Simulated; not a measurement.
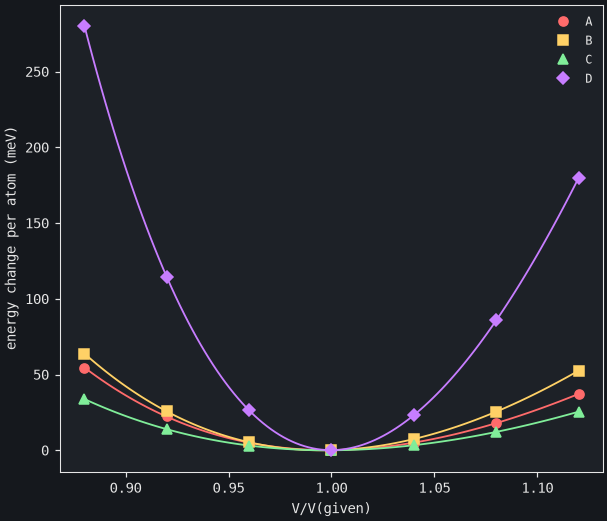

The picture above shows the energy change per atom against V/V(given), with one curve for each element, for C, Ca, Re and Y (all in space group Im-3m (No. 229)). The labels are replaced by letters.

Method: plane-wave DFT, scalar-relativistic PAW made under PBE with cores redone for the functional, no dispersion; the given relaxed cell is scaled uniformly, energy at zero smearing counts from the unscaled cell, pressure at the given Fermi-Dirac smearing is positive in compression. Level: BLYP, no spin polarisation.

- wave cutoff: 420 eV
- smearing width: 0.1 eV

Which letter stands for which compound?

Answer. A: C; B: Y; C: Ca; D: Re.

Timing: 28 timed runs behind this (BLYP equation of state) took 0.65 to 1.2 s of wall time each (median 0.78 s), on 2 threads of Arm Neoverse V1 or Arm Neoverse V2 (where recorded). Some shared hosts; development build.
